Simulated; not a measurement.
# Dielectric response of GaN (110) films, part 3 of 5

How well do thin zincblende GaN (110) films screen a perpendicular field?

Plane-wave DFT, PBE, built-in PAW (the session's first sound run).

So far. Step 8 (Relaxing in the field, 10 atoms, field -0.05 V/Å): The dipole is -0.0326 e·Å, and the gap on the mesh 1.498 eV. Step 9 (Response with the atoms relaxed, 10 atoms, units 5): The induced dipole is that of a conductor 8.24 Å thick.

### 10. Relaxation, 16 atoms, units 8

This step: plane-wave DFT, PBE, built-in PAW.

System of this step: GaN (110), 8 units. The cell holds 16 atoms: 8 Ga and 8 N. Cell: a = 3.182 Å, b = 4.500 Å, c = 29.137 Å, α = 90.0°, β = 90.0°, γ = 90.0°. It derives from GaN (zincblende GaN). Vacuum lies along c.

The next thickness, treated alike, so that differences show the interior and the faces cancel.

input.yaml

```yaml
crystal:
  lattice:
    - [3.18198052, 0.0, 0.0]
    - [0.0, 4.5, 0.0]
    - [0.0, 0.0, 29.1369318037]
  atoms:
    - { symbol: Ga, position: [0.5, 0.5, 0.3088863323] }
    - { symbol: "N", position: [0.0, 0.75, 0.3088863323] }
    - { symbol: Ga, position: [0.0, 0.0, 0.3634902374] }
    - { symbol: "N", position: [0.5, 0.25, 0.3634902374] }
    - { symbol: Ga, position: [0.5, 0.5, 0.4180941424] }
    - { symbol: "N", position: [0.0, 0.75, 0.4180941424] }
    - { symbol: Ga, position: [0.0, 0.0, 0.4726980475] }
    - { symbol: "N", position: [0.5, 0.25, 0.4726980475] }
    - { symbol: Ga, position: [0.5, 0.5, 0.5273019525] }
    - { symbol: "N", position: [0.0, 0.75, 0.5273019525] }
    - { symbol: Ga, position: [0.0, 0.0, 0.5819058576] }
    - { symbol: "N", position: [0.5, 0.25, 0.5819058576] }
    - { symbol: Ga, position: [0.5, 0.5, 0.6365097626] }
    - { symbol: "N", position: [0.0, 0.75, 0.6365097626] }
    - { symbol: Ga, position: [0.0, 0.0, 0.6911136677] }
    - { symbol: "N", position: [0.5, 0.25, 0.6911136677] }
kpoints:
  mp_grid: { grid: [8, 6, 1] }
hamiltonian:
  xc: pbe
scf:
  occupations: { method: fixed }
  convergence: { dr2_threshold: 1.0e-09 }
efield:
  axis: 3
  dipole_correction: true
  ramp_position: 0.97
  ramp_width: 0.06
relax:
  f_tol: 0.003
  max_steps: 100
output:
  write_potential: true
  write_density: true
  volumetric_format: npy
```

Command:

```sh
> dft run input.yaml --threads 8 --pin off --max-ram 12288MiB --backend cpu --events-out ev --progress --plain --runs-dir out
```

Numbers of over 12 decimals in the logs are rounded to 6 here.

The program printed:

```text
[...]
Crystal: 16 atoms, lattice volume = 417.209 Å³
Basis set: ecut = 420 eV, 8161 PW (Γ), exchange–correlation on 48×64×400 points (8 copies of the dense FFT grid, shifted against one another)
Bands: 88, of which v1, the nominal top of the filled ones, is band 72 counted from 1 (71 counted from 0)
Symmetry: 2 space group operations
[...]
- { symbol: Ga, position: [0.5, 0.491813, 0.527988] }
    - { symbol: N, position: [0.0, 0.744447, 0.527698] }
    - { symbol: Ga, position: [0.0, -0.00663272, 0.582804] }
    - { symbol: N, position: [0.5, 0.246005, 0.583501] }
    - { symbol: Ga, position: [0.5, 0.494291, 0.640508] }
    - { symbol: N, position: [0.0, 0.742358, 0.639155] }
    - { symbol: Ga, position: [0.0, 0.041260, 0.687478] }
    - { symbol: N, position: [0.5, 0.246458, 0.695926] }
[key lines of the parts left out:]
SCF converged after 6 iterations
Free energy (F): -33340.093364 eV
Fermi energy:    0.994608 eV
Dipole field:    D = -0.000000 V/Å  (p = -0.000000 e·Å, saw-weighted, corrected)
Work function:   Φ+ = 5.8004 eV   Φ− = 5.8004 eV
```

The job ended after 1.8 min (8 threads of Arm Neoverse N1, shared host; peak memory 1.9 GiB).

Step by step:

```tsv
step	energy less that of the first step (eV)	largest force component (eV/Å)
1	0.0000	2.3331
2	-0.6852	1.1461
3	-0.8116	0.4029
4	-0.8354	0.0405
5	-0.8359	0.0059
6	-0.8359	0.0027
```

Forces are held to the 2 operations that the run works with; a distortion that breaks them can't arise in this run.

The atoms that moved most (Å):

```tsv
atom	dx	dy	dz	length
Ga15	0.000	0.186	-0.106	0.214
Ga1	0.000	0.186	0.106	0.214
N2	0.000	-0.016	-0.140	0.141
N16	0.000	-0.016	0.140	0.141
Ga3	0.000	-0.026	-0.116	0.119
Ga13	0.000	-0.026	0.116	0.119
N14	0.000	-0.034	0.077	0.084
N4	0.000	-0.034	-0.077	0.084
```

The relaxed structure:

```cif
data_structure
_symmetry_space_group_name_H-M 'P 1'
_symmetry_Int_Tables_number 1
_cell_length_a 3.1820
_cell_length_b 4.5000
_cell_length_c 29.1369
_cell_angle_alpha 90.000
_cell_angle_beta 90.000
_cell_angle_gamma 90.000
_cell_volume 417.21
loop_
_atom_site_label
_atom_site_type_symbol
_atom_site_fract_x
_atom_site_fract_y
_atom_site_fract_z
_atom_site_occupancy
Ga1 Ga 0.50000 0.54126 0.31252 1
N2 N 0.00000 0.74646 0.30407 1
Ga3 Ga 0.00000 0.99429 0.35949 1
N4 N 0.50000 0.24236 0.36084 1
Ga5 Ga 0.50000 0.49337 0.41720 1
N6 N 0.00000 0.74601 0.41650 1
Ga7 Ga 0.00000 0.99181 0.47201 1
N8 N 0.50000 0.24445 0.47230 1
Ga9 Ga 0.50000 0.49181 0.52799 1
N10 N 0.00000 0.74445 0.52770 1
Ga11 Ga 0.00000 0.99337 0.58280 1
N12 N 0.50000 0.24601 0.58350 1
Ga13 Ga 0.50000 0.49429 0.64051 1
N14 N 0.00000 0.74236 0.63916 1
Ga15 Ga 0.00000 0.04126 0.68748 1
N16 N 0.50000 0.24646 0.69593 1
```

The relaxation took 6 steps and lowered the energy by 0.84 eV; the largest force on the free atoms ends at 0.0027 eV/Å.

The gap is 1.54 eV, with the valence edge 5.80 eV and the conduction edge 4.26 eV under the upper vacuum level.

### 11. Single point on the relaxed film, 16 atoms, units 8

The next thickness, treated alike, so that differences show the interior and the faces cancel.

input.yaml

```yaml
crystal:
  lattice:
    - [3.18198052, 0.0, 0.0]
    - [0.0, 4.5, 0.0]
    - [0.0, 0.0, 29.1369318037]
  atoms:
    - { symbol: Ga, position: [0.5, 0.5412604269, 0.3125222541] }
    - { symbol: "N", position: [0.0, 0.7464580276, 0.3040741533] }
    - { symbol: Ga, position: [0.0, -0.0057092486, 0.3594920974] }
    - { symbol: "N", position: [0.5, 0.242357734, 0.3608446764] }
    - { symbol: Ga, position: [0.5, 0.4933672813, 0.4171963145] }
    - { symbol: "N", position: [0.0, 0.746005497, 0.4164992284] }
    - { symbol: Ga, position: [0.0, -0.0081869898, 0.4720122339] }
    - { symbol: "N", position: [0.5, 0.2444472744, 0.4723021624] }
    - { symbol: Ga, position: [0.5, 0.4918130077, 0.5279877655] }
    - { symbol: "N", position: [0.0, 0.7444472741, 0.527697838] }
    - { symbol: Ga, position: [0.0, -0.0066327199, 0.5828036853] }
    - { symbol: "N", position: [0.5, 0.2460054959, 0.5835007725] }
    - { symbol: Ga, position: [0.5, 0.4942907504, 0.6405079018] }
    - { symbol: "N", position: [0.0, 0.742357734, 0.6391553247] }
    - { symbol: Ga, position: [0.0, 0.0412604293, 0.6874777458] }
    - { symbol: "N", position: [0.5, 0.2464580258, 0.695925846] }
kpoints:
  mp_grid: { grid: [8, 6, 1] }
hamiltonian:
  xc: pbe
scf:
  occupations: { method: fixed }
  convergence: { dr2_threshold: 1.0e-09 }
efield:
  axis: 3
  dipole_correction: true
  ramp_position: 0.97
  ramp_width: 0.06
output:
  eigenvalues: true
  write_potential: true
  write_density: true
  volumetric_format: npy
  elf: true
```

The program printed:

```text
[...]
Crystal: 16 atoms, lattice volume = 417.209 Å³
Basis set: ecut = 420 eV, 8161 PW (Γ)
Bands: 88, of which v1, the nominal top of the filled ones, is band 72 counted from 1 (71 counted from 0)
Symmetry: 2 space group operations
k-points: 20 of 48 (time reversal used)
[...]
k-point 0: bands = [... 68 lower, 0.8192, 0.9233, 0.9657, 0.9947, 2.5306, 3.2123, 4.3648, 4.5158, ... 12 higher]
  k-point 1: bands = [... 68 lower, 0.6613, 0.7246, 0.8040, 0.9918, 3.2719, 3.5388, 4.4189, 4.7155, ... 12 higher]
  k-point 2: bands = [... 68 lower, 0.2441, 0.2477, 0.8059, 0.8345, 4.1775, 4.2033, 4.9309, 5.1417, ... 12 higher]
  k-point 19: bands = [... 68 lower, -0.1416, -0.1416, 0.7127, 0.7127, 4.2636, 4.2636, 6.0686, 6.0686, ... 12 higher]
[key lines of the parts left out:]
SCF converged after 10 iterations
Free energy (F): -33340.093304 eV
Fermi energy:    0.994686 eV
Dipole field:    D = -0.000000 V/Å  (p = -0.000000 e·Å, saw-weighted, corrected)
Work function:   Φ+ = 5.8003 eV   Φ− = 5.8003 eV
```

Run time: 29 s. Hardware: 8 threads; peak memory 2 GiB.

The gap is 1.54 eV, with the valence edge 5.80 eV and the conduction edge 4.26 eV under the upper vacuum level.

### 12. Single point, 16 atoms, units 8, field 0.05 V/Å

input.yaml: that of step 11 with these lines changed.

```diff
@@ -28,3 +28,3 @@
   occupations: { method: fixed }
-  convergence: { dr2_threshold: 1.0e-09 }
+  convergence: { dr2_threshold: 1.0e-10 }
 efield:
@@ -34,4 +34,4 @@
   ramp_width: 0.06
+  amplitude: 0.05
 output:
-  eigenvalues: true
   write_potential: true
@@ -39,2 +39 @@
   volumetric_format: npy
-  elf: true
```

The program printed:

```text
[...]
Crystal: 16 atoms, lattice volume = 417.209 Å³
Basis set: ecut = 420 eV, 8161 PW (Γ)
Bands: 88, of which v1, the nominal top of the filled ones, is band 72 counted from 1 (71 counted from 0)
Symmetry: 2 space group operations
k-points: 20 of 48 (time reversal used)
[...]
k-point 0: bands = [... 68 lower, 0.8170, 0.9275, 0.9496, 1.0112, 2.5290, 3.2132, 4.3643, 4.5152, ... 12 higher]
  k-point 1: bands = [... 68 lower, 0.6572, 0.7314, 0.8000, 0.9963, 3.2668, 3.5429, 4.4185, 4.7148, ... 12 higher]
  k-point 2: bands = [... 68 lower, 0.2251, 0.2777, 0.7822, 0.8583, 4.1405, 4.2398, 4.9297, 5.1415, ... 12 higher]
  k-point 19: bands = [... 68 lower, -0.1559, -0.1256, 0.6745, 0.7509, 4.2205, 4.3063, 6.0637, 6.0725, ... 12 higher]
[key lines of the parts left out:]
SCF converged after 15 iterations
Free energy (F): -33340.094452 eV
Fermi energy:    1.011172 eV
Dipole field:    D = 0.019912 V/Å  (p = 0.045909 e·Å, saw-weighted, corrected)
```

Wall time 35 s (8 threads); peak memory 1.9 GiB.

The dipole is 0.0459 e·Å, and the gap on the mesh 1.518 eV.

### 13. Atoms held, 16 atoms, units 8, field -0.05 V/Å

input.yaml: that of step 12 with these lines changed.

```diff
@@ -34,3 +34,3 @@
   ramp_width: 0.06
-  amplitude: 0.05
+  amplitude: -0.05
 output:
```

The program printed:

```text
[...]
Crystal: 16 atoms, lattice volume = 417.209 Å³
Basis set: ecut = 420 eV, 8161 PW (Γ)
Bands: 88, of which v1, the nominal top of the filled ones, is band 72 counted from 1 (71 counted from 0)
Symmetry: 2 space group operations
k-points: 20 of 48 (time reversal used)
[...]
k-point 0: bands = [... 68 lower, 0.8170, 0.9275, 0.9496, 1.0112, 2.5290, 3.2132, 4.3643, 4.5152, ... 12 higher]
  k-point 1: bands = [... 68 lower, 0.6572, 0.7314, 0.8000, 0.9963, 3.2668, 3.5429, 4.4185, 4.7148, ... 12 higher]
  k-point 2: bands = [... 68 lower, 0.2251, 0.2777, 0.7822, 0.8583, 4.1405, 4.2398, 4.9297, 5.1415, ... 12 higher]
  k-point 19: bands = [... 68 lower, -0.1559, -0.1256, 0.6745, 0.7509, 4.2205, 4.3063, 6.0637, 6.0725, ... 12 higher]
[key lines of the parts left out:]
SCF converged after 15 iterations
Free energy (F): -33340.094452 eV
Fermi energy:    1.011171 eV
Dipole field:    D = -0.019912 V/Å  (p = -0.045909 e·Å, saw-weighted, corrected)
```

The job ended after 35 s (8 threads; peak memory 1.9 GiB).

The dipole is -0.0459 e·Å, and the gap on the mesh 1.518 eV.

### 14. Response with the atoms held, 16 atoms, units 8

This step: plane-wave DFT, PBE, built-in PAW; response to a field along the normal, atoms held.

Local field over the applied field, running mean. From the potentials at -0.05 and 0.05 V/Å; running mean over 1.591 Å, taken twice. Table of local field over applied field by z:

```tsv
z (Å)	local field over applied field
4	1.000
6	0.973
8	0.514
10	0.122
12	0.153
14	0.158
16	0.152
18	0.151
20	0.173
22	0.808
24	0.996
```

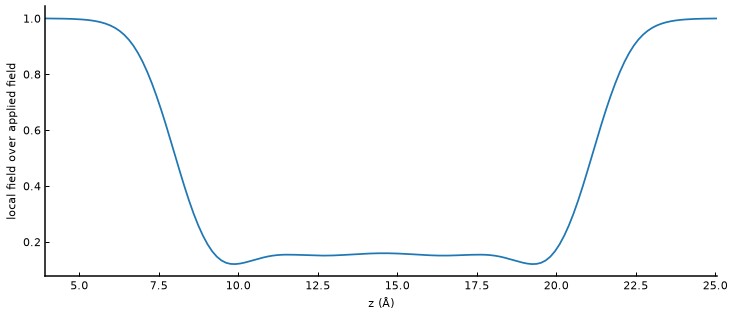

Local field over applied field, plotted against z.

The induced dipole is that of a conductor 11.60 Å thick.

### 15. Relaxation, 24 atoms, units 12

This step: plane-wave DFT, PBE, built-in PAW.

System of this step: GaN (110), 12 units. The cell holds 24 atoms: 12 Ga and 12 N. Cell: a = 3.182 Å, b = 4.500 Å, c = 35.501 Å, α = 90.0°, β = 90.0°, γ = 90.0°. It derives from GaN (zincblende GaN). Vacuum lies along c.

The next thickness, treated alike, so that differences show the interior and the faces cancel.

input.yaml

```yaml
crystal:
  lattice:
    - [3.18198052, 0.0, 0.0]
    - [0.0, 4.5, 0.0]
    - [0.0, 0.0, 35.5008928344]
  atoms:
    - { symbol: Ga, position: [0.5, 0.5, 0.2535147508] }
    - { symbol: "N", position: [0.0, 0.75, 0.2535147508] }
    - { symbol: Ga, position: [0.0, 0.0, 0.2983302507] }
    - { symbol: "N", position: [0.5, 0.25, 0.2983302507] }
    - { symbol: Ga, position: [0.5, 0.5, 0.3431457505] }
    - { symbol: "N", position: [0.0, 0.75, 0.3431457505] }
    - { symbol: Ga, position: [0.0, 0.0, 0.3879612504] }
    - { symbol: "N", position: [0.5, 0.25, 0.3879612504] }
    - { symbol: Ga, position: [0.5, 0.5, 0.4327767502] }
    - { symbol: "N", position: [0.0, 0.75, 0.4327767502] }
    - { symbol: Ga, position: [0.0, 0.0, 0.4775922501] }
    - { symbol: "N", position: [0.5, 0.25, 0.4775922501] }
    - { symbol: Ga, position: [0.5, 0.5, 0.5224077499] }
    - { symbol: "N", position: [0.0, 0.75, 0.5224077499] }
    - { symbol: Ga, position: [0.0, 0.0, 0.5672232498] }
    - { symbol: "N", position: [0.5, 0.25, 0.5672232498] }
    - { symbol: Ga, position: [0.5, 0.5, 0.6120387496] }
    - { symbol: "N", position: [0.0, 0.75, 0.6120387496] }
    - { symbol: Ga, position: [0.0, 0.0, 0.6568542495] }
    - { symbol: "N", position: [0.5, 0.25, 0.6568542495] }
    - { symbol: Ga, position: [0.5, 0.5, 0.7016697493] }
    - { symbol: "N", position: [0.0, 0.75, 0.7016697493] }
    - { symbol: Ga, position: [0.0, 0.0, 0.7464852492] }
    - { symbol: "N", position: [0.5, 0.25, 0.7464852492] }
kpoints:
  mp_grid: { grid: [8, 6, 1] }
hamiltonian:
  xc: pbe
scf:
  occupations: { method: fixed }
  convergence: { dr2_threshold: 1.0e-09 }
efield:
  axis: 3
  dipole_correction: true
  ramp_position: 0.97
  ramp_width: 0.06
relax:
  f_tol: 0.003
  max_steps: 100
output:
  write_potential: true
  write_density: true
  volumetric_format: npy
```

The program printed:

```text
[...]
Crystal: 24 atoms, lattice volume = 508.334 Å³
Basis set: ecut = 420 eV, 9939 PW (Γ), exchange–correlation on 48×64×480 points (8 copies of the dense FFT grid, shifted against one another)
Bands: 132, of which v1, the nominal top of the filled ones, is band 108 counted from 1 (107 counted from 0)
Symmetry: 2 space group operations
[...]
- { symbol: Ga, position: [0.5, 0.493838, 0.614066] }
    - { symbol: N, position: [0.0, 0.746552, 0.613873] }
    - { symbol: Ga, position: [0.0, -0.00446149, 0.659110] }
    - { symbol: N, position: [0.5, 0.248195, 0.659657] }
    - { symbol: Ga, position: [0.5, 0.496414, 0.706451] }
    - { symbol: N, position: [0.0, 0.744498, 0.705344] }
    - { symbol: Ga, position: [0.0, 0.043416, 0.745007] }
    - { symbol: N, position: [0.5, 0.248607, 0.751936] }
[key lines of the parts left out:]
SCF converged after 6 iterations
Free energy (F): -50011.698810 eV
Fermi energy:    2.610053 eV
Dipole field:    D = -0.000000 V/Å  (p = -0.000000 e·Å, saw-weighted, corrected)
Work function:   Φ+ = 5.7664 eV   Φ− = 5.7664 eV
```

Elapsed: 4.7 min, on 8 threads; peak memory 3.1 GiB.

The steps of the relaxation:

```tsv
step	energy less that of the first step (eV)	largest force component (eV/Å)
1	0.0000	2.3352
2	-0.7109	1.1452
3	-0.8403	0.3986
4	-0.8631	0.0652
5	-0.8642	0.0089
6	-0.8642	0.0043
7	-0.8642	0.0004
```

Forces are held to the 2 operations that the run works with; a distortion that breaks them can't arise in this run.

The atoms that moved most (Å):

```tsv
atom	dx	dy	dz	length
Ga1	0.000	0.195	0.052	0.202
Ga23	0.000	0.195	-0.052	0.202
N24	0.000	-0.006	0.194	0.194
N2	0.000	-0.006	-0.194	0.194
Ga21	0.000	-0.016	0.170	0.170
Ga3	0.000	-0.016	-0.170	0.170
N4	0.000	-0.025	-0.130	0.133
N22	0.000	-0.025	0.130	0.133
```

Final coordinates:

```xyz
24
Lattice="3.1820 0.0000 0.0000 0.0000 4.5000 0.0000 0.0000 0.0000 35.5009" Properties=species:S:1:pos:R:3
Ga    1.5910    2.4454    9.0525
N     0.0000    3.3687    8.8065
Ga    0.0000   -0.0161   10.4213
N     1.5910    1.1002   10.4606
Ga    1.5910    2.2299   12.1019
N     0.0000    3.3669   12.0825
Ga    0.0000   -0.0277   13.7010
N     1.5910    1.1095   13.7079
Ga    1.5910    2.2257   15.3254
N     0.0000    3.3615   15.3237
Ga    0.0000   -0.0250   16.9410
N     1.5910    1.1111   16.9418
Ga    1.5910    2.2250   18.5599
N     0.0000    3.3611   18.5591
Ga    0.0000   -0.0243   20.1755
N     1.5910    1.1115   20.1772
Ga    1.5910    2.2223   21.7999
N     0.0000    3.3595   21.7930
Ga    0.0000   -0.0201   23.3990
N     1.5910    1.1169   23.4184
Ga    1.5910    2.2339   25.0796
N     0.0000    3.3502   25.0403
Ga    0.0000    0.1954   26.4484
N     1.5910    1.1187   26.6944
```

Running mean over 1.591 Å of the planar mean; the ramp of the sawtooth is left out. The electron's electrostatic potential energy less the highest filled level by z:

```tsv
z (Å)	electron's electrostatic potential energy less the highest filled level (eV)
5.0	5.77
7.5	4.68
10.0	-5.11
12.5	-4.38
15.0	-4.38
17.5	-4.35
20.0	-4.41
22.5	-4.37
25.0	-4.77
27.5	1.78
30.0	5.76
```

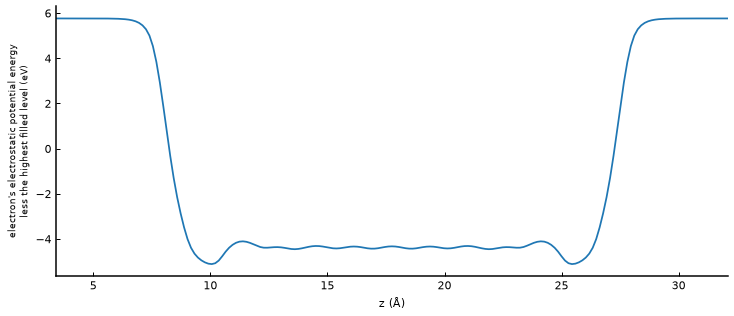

Electron's electrostatic potential energy less the highest filled level, plotted against z.

The relaxation took 7 steps and lowered the energy by 0.86 eV; the largest force on the free atoms ends at 3.8e-4 eV/Å.

The gap is 1.50 eV, with the valence edge 5.77 eV and the conduction edge 4.26 eV under the upper vacuum level.

### 16. Comparing the runs

Times are for 8 threads of Arm Neoverse N1, shared host. The runs compared:

```tsv
no.	units	gap by band count (eV)	ionisation energy, upper face (eV)	electron affinity, upper face (eV)	time	memory (GiB)
1	5	1.499	5.780	4.281	51 s	1.2
2	8	1.536	5.800	4.265	1.8 min	1.9
3	12	1.503	5.766	4.264	4.7 min	3.1
```

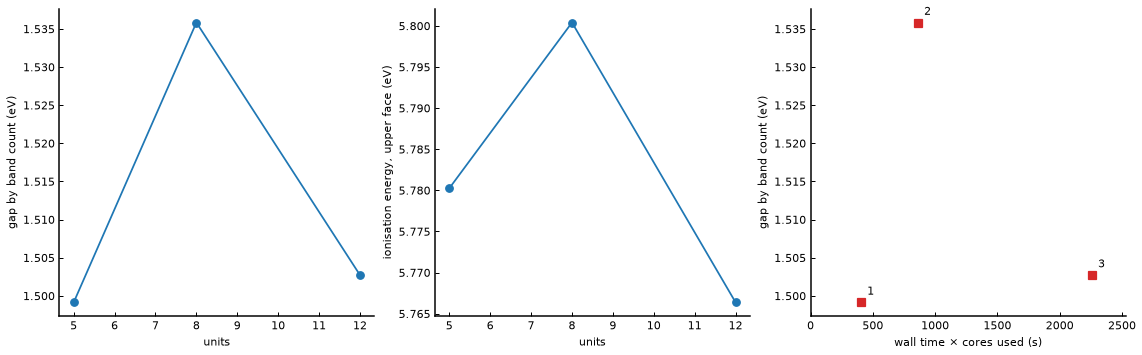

The series as plots; the last panel sets the first result against cost, with the runs numbered as in the table.

The valence density, planar mean (5) oscillates, so the rows of the table below give means over windows of 1.56 Å about each position, cut where the curve ends. Its maxima inside the range that stand out by 2 % of the span (Å: e/Å³): 9.1: 1.50, 10.6: 1.58, 12.2: 1.59, 13.8: 1.58, 15.3: 1.50. Its minima: 9.7: 0.370, 11.4: 0.292, 13.0: 0.292, 14.6: 0.370.

The runs together. Valence density, planar mean against z; means over each step:

```tsv
z (Å)	5 (e/Å³)	8 (e/Å³)	12 (e/Å³)
5.46	9.0e-5	1.0e-4	1.2e-4
7.02	0.00922	0.0105	0.0125
8.58	0.631	0.651	0.678
10.14	0.855	0.845	0.834
11.70	0.763	0.760	0.769
13.26	0.748	0.778	0.778
14.82	0.851	0.768	0.768
16.38	0.169	0.775	0.765
17.94	0.00151	0.716	0.757
19.50	1.6e-5	0.891	0.757
21.06	0	0.246	0.745
22.62	0	0.00228	0.761
24.18	0	4.1e-5	0.760
```

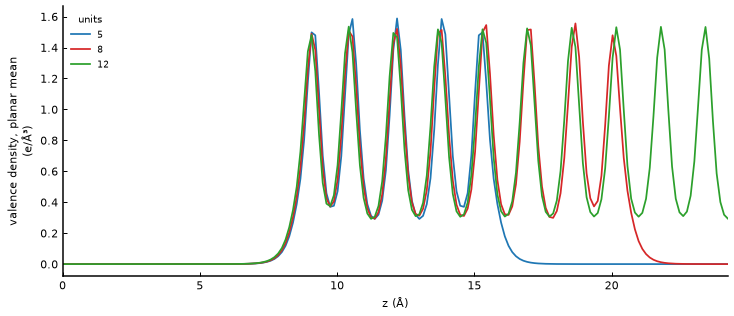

Valence density, planar mean, plotted against z.

(Continued in part 4 of 5.)

[Logs are printed without paths, hosts, clocks, repeated set-up lines and the standing remarks that a program may print on its own settings, such as how far it seeks lower states.]

[Hosts, paths, dates, database ids (printed as entryN), source tags and the programs' standing remarks are cut or masked in the printed files.]

[Maps of the electrostatic potential energy from the program leave out the sawtooth potential of an applied field or a dipole correction, so their vacuum need not be flat; planar profiles and work functions include it.]
